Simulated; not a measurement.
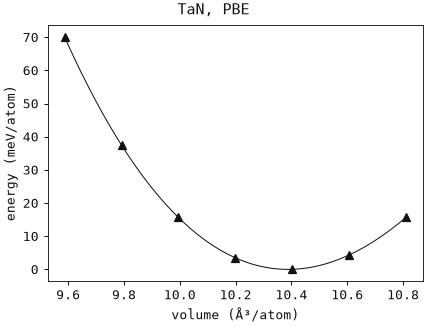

The picture above shows the energy against volume for TaN, space group Pm-3m (No. 221) (cell built by us, not taken from a database).

The given structure:
```
Ta N
1.0
     2.73231    0.00000    0.00000
     0.00000    2.73231    0.00000
     0.00000    0.00000    2.73231
Ta N
1 1
Direct
  0.00000 0.00000 0.00000
  0.50000 0.50000 0.50000
```

Calculation: plane-wave DFT, no spin polarisation; energies at scaled volumes of the given cell, shape and fractions fixed, counted from the fit's minimum, third-order Birch-Murnaghan fit. Level: PBE.

- k mesh: 10×10×10
- occupations: Fermi–Dirac
- smearing width: 0.05 eV
- potentials: built-in PAW
- wave cutoff: 420 eV
- density cutoff: 1680 eV

Q: What equilibrium volume and bulk modulus follow from the curve?

A: A third-order Birch–Murnaghan fit gives V0 = 10.39 Å³/atom, B0 = 315 GPa and B′ = 4.4.

The computed values:

```csv
volume (Å³/atom),energy (meV/atom)
9.59,70.06
9.79,37.46
9.99,15.64
10.20,3.48
10.40,0.03
10.61,4.37
10.81,15.75
```

Time and hardware: a run of the PBE equation of state behind this (2 atoms in its input) took 6 s of wall time on one thread of Intel Xeon at 2.3 GHz. The host was shared, so the time is rough. The program was a development build.
